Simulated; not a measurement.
```
Si Mo
1.0
     5.37408    0.00000    0.00000
     0.00000    5.37408    0.00000
     0.00000    0.00000    5.37408
Si Mo
4 2
Cartesian
  1.3435 1.3435 4.0306
  4.0306 1.3435 1.3435
  1.3435 4.0306 1.3435
  4.0306 4.0306 4.0306
  2.6870 2.6870 2.6870
  0.0000 0.0000 0.0000
```

Space group Pn-3m; a cell that goes back to a database of computed crystals (as listed there, or changed since), not necessarily the ambient phase; started from the Cu2O-224 prototype, which need not be the ambient phase; computed without spin polarisation.

The calculation used an electronic-structure code, DFT, r2SCAN+rVV10, plane waves, PAW.

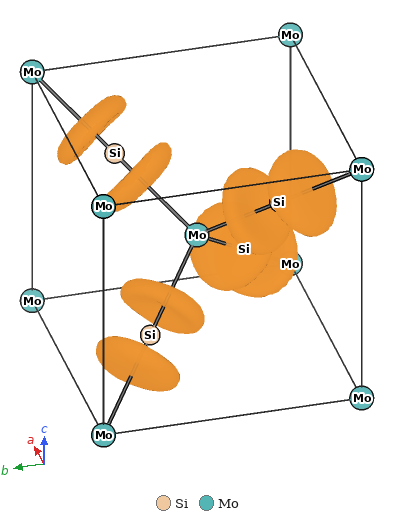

Si₂Mo. Isosurface of the ELF at 0.8 (orange), seen at an oblique angle. Core shells and regions of very low density are left out. Sticks mark near contacts.

Core electrons are frozen (PAW), and the valence fields are smoothed inside the atomic spheres.

Q: Describe the localisation domains.

A: The surface consists of eight lobes of the valence shell of Si pointing towards Mo (polar bonds), counted in one cell of 6 atoms. Regions shared between cells count once.

Values along some short contacts:
Si–Mo (2.33 Å): the ELF peaks at about 0.85 in the valence shell of Si, 0.8 Å from its nucleus, and is about 0.55 at the midpoint.

Timing: the r2SCAN+rVV10 relaxation behind this (6 atoms in its input) took 26 s of wall time on 2 threads of Arm Neoverse V1, with a peak memory of 0.84 GiB. Launch command: `dft run input.yaml --threads 2 --pin off --max-ram 2211MiB --backend cpu --events-out ev --progress --plain --runs-dir out`. The host was shared, and the program was a development build.
